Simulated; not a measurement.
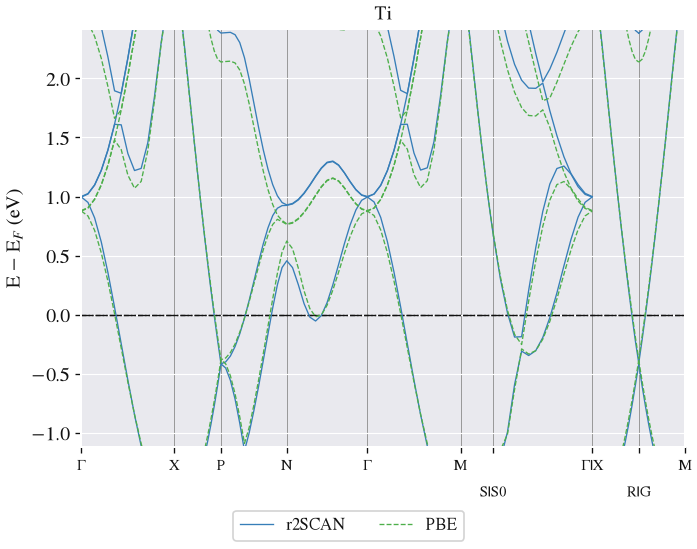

Band structures of Ti, space group I4/mmm (No. 139), 1 atom in the cell, by two methods on the same cell. Each is counted from its own Fermi level.

**How do the methods compare?**

Both give a metal. The 3 bands that come within 1 eV of the Fermi level differ by 0.11 eV on average and by 0.30 eV at most (at M).

Settings. r2SCAN: DFT r2SCAN, scalar-relativistic, plane waves, PAW, no spin polarisation, 26×26×26 k mesh, 500 eV cutoff, Gaussian smearing of 0.1 eV. PBE: DFT PBE, scalar-relativistic, plane waves, PAW, no spin polarisation, 26×26×26 k mesh, 420 eV cutoff, Gaussian smearing of 0.1 eV.

Of two timed runs behind this, the shorter needed 70 s of wall time and the longer 2.6 min, on one thread of Intel Xeon at 2.5 GHz (Skylake/Cascade Lake). The hosts were shared with other jobs. The program was a development build.
